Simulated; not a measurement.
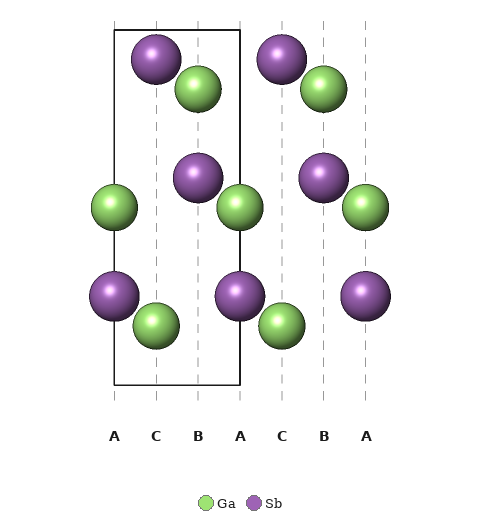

Projection along an edge of the hexagonal mesh, stacking direction [111] upwards. The dashed lines mark the three columns A (0, 0), B (1/3, 2/3) and C (2/3, 1/3). The box is the hexagonal cell of the face-centred cubic lattice. The sequence starts with the first layer at or above the cell's origin.

System GaSb (space group F-43m, No. 216); source of the atomic positions: the end point of a relaxation with DFT PBE, scalar-relativistic, plane waves, PAW; the starting structure was generated, so it need not be a known form of this composition.

Read off the stacking sequence over one period.

Ga(C) – Sb(A) – Ga(A) – Sb(B) – Ga(B) – Sb(C) (six layers in 10.76 Å).

How are the Sb layers alone stacked?

Sb layers alone: ABC, the cubic close-packed type.

Which positions between or in the Sb layers do the other atoms fill?

Ga: three tetrahedral sites (per hexagonal cell).

What short polytype symbol fits?

Polytype symbol 3C, the symbol of a tetrahedral polytype (number of double layers in the repeat and lattice).

The PBE cell relaxation behind this (6 atoms in its input) took 4.2 min of wall time on one thread of Arm Neoverse V1, with a peak memory of 0.7 GiB. The command was `dft run input.yaml --threads 1 --pin off --max-ram 2560MiB --backend cpu --events-out ev --progress --plain --runs-dir out`. The host was shared, and the program was a development build.
